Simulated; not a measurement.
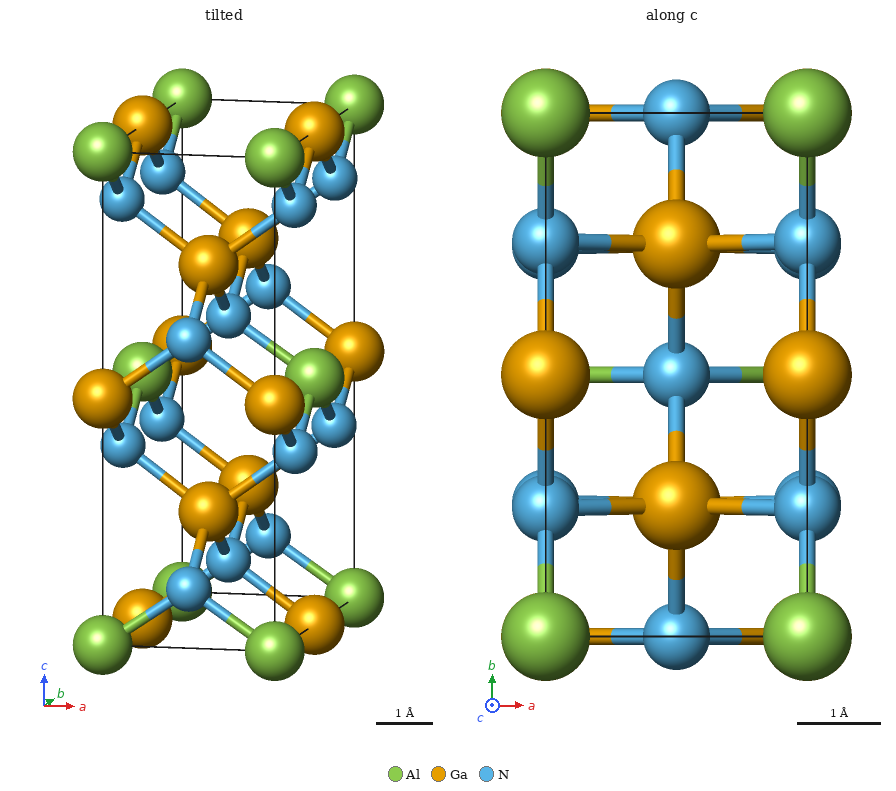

Structure drawing (ball-and-stick), viewed slightly off an axis and along the c axis. The conventional unit cell is outlined; an atom on or near a face, edge or corner is repeated at each equivalent position.

AlGa3N4, space group Amm2 (No. 38), a = 3.159 Å, b = 6.317 Å, c = 8.927 Å, α = 90.00°, β = 90.00°, γ = 90.00°. It derives from a structure type filled with these elements by a generator (whether the compound takes this form wasn't checked). Earlier steps of the study may have refined or changed the cell and positions. A calculation with the program used it as input.

This one geometry was computed with an electronic-structure code (DFT, plane waves, PAW) at five levels of theory: PBE with spin-orbit coupling, r2SCAN, HSE06, PBE and PBE0. It was relaxed beforehand with r2SCAN.

Question: Which level gives the highest pressure at this volume, and what does that say about its equilibrium volume?

Answer: Highest: PBE with spin-orbit coupling (5.8 GPa) and PBE (5.8 GPa), which points to the largest equilibrium volume. Lowest, with the smallest volume: r2SCAN (0.0 GPa), HSE06 (-0.2 GPa) and PBE0 (-0.3 GPa). Levels within 0.5 GPa of each other can't be told apart.

Question: How does the band gap change with the level of theory?

Answer: PBE with spin-orbit coupling: a gap of 2.24 eV, direct; PBE: a gap of 2.24 eV, direct; r2SCAN: a gap of 2.69 eV, direct; HSE06: a gap of 3.52 eV, direct; PBE0: a gap of 4.23 eV, direct.

Question: Collect the results in a table.

Answer:
| level | cutoff (eV) | k-mesh of the run's cell | gap (eV) | pressure (GPa) |
| --- | --- | --- | --- | --- |
| PBE with spin-orbit coupling | 420 | 8×6×6 | 2.24 | 5.8 |
| r2SCAN | 500 | 8×6×6 | 2.69 | 0.0 |
| HSE06 | 420 | 4×4×4 | 3.52 | -0.2 |
| PBE | 420 | 8×6×6 | 2.24 | 5.8 |
| PBE0 | 420 | 4×4×4 | 4.23 | -0.3 |

Gaps are taken on the k-mesh, the band path or extra points of each run.

Run times: 5 timed runs behind this (inputs of 8 atoms) took 11 to 57 s of wall time each (median 18 s), on 2 threads of AMD EPYC 7R13 (Zen 3), plus one NVIDIA H100 GPU for 3 of the runs. Among them: PBE band structure, 14 s on 2 threads; r2SCAN single point, 18 s on 2 threads; PBE0 single point, 36 s on one NVIDIA H100 GPU, with 2 threads; HSE06 single point, 57 s on one NVIDIA H100 GPU, with 2 threads. The times give a sense of scale, and aren't a controlled comparison. The hosts were shared with other jobs. The program was a development build.
